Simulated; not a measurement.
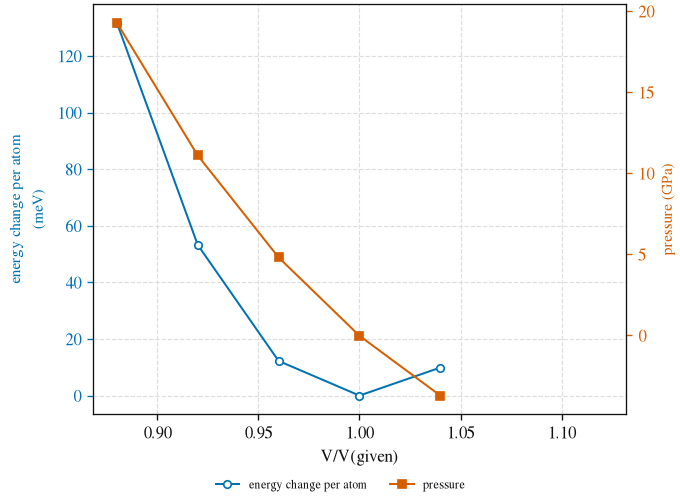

The figure shows the energy change per atom and pressure against V/V(given) for Au, space group Pm-3m (No. 221).

Cell as given: a = 2.748 Å, b = 2.748 Å, c = 2.748 Å, α = 90.00°, β = 90.00°, γ = 90.00°; 1 atom.

Method: plane-wave DFT, scalar-relativistic PAW made under PBE with cores redone for the functional, no dispersion; the given relaxed cell is scaled uniformly, energy at zero smearing counts from the unscaled cell, pressure at the given Fermi-Dirac smearing is positive in compression. Level: PBE, no spin polarisation.

wave cutoff 420 eV; smearing width 0.1 eV; k mesh 13×13×13.

V(given) is 20.75 Å³/atom.

The points at V/V(given) 1.08 and 1.12 are left out of the plot. What values does the calculation give there?

```
V/V(given)  energy change per atom (meV)  pressure (GPa)
      1.08                            37           -6.52
      1.12                            76           -8.62
```

Cost: 7 timed runs behind this (PBE equation of state) took 2.4 to 4.3 s of wall time each (median 2.8 s), on one thread of Intel Xeon Platinum 8259CL (Skylake/Cascade Lake). The hosts were shared, and the program was a development build.
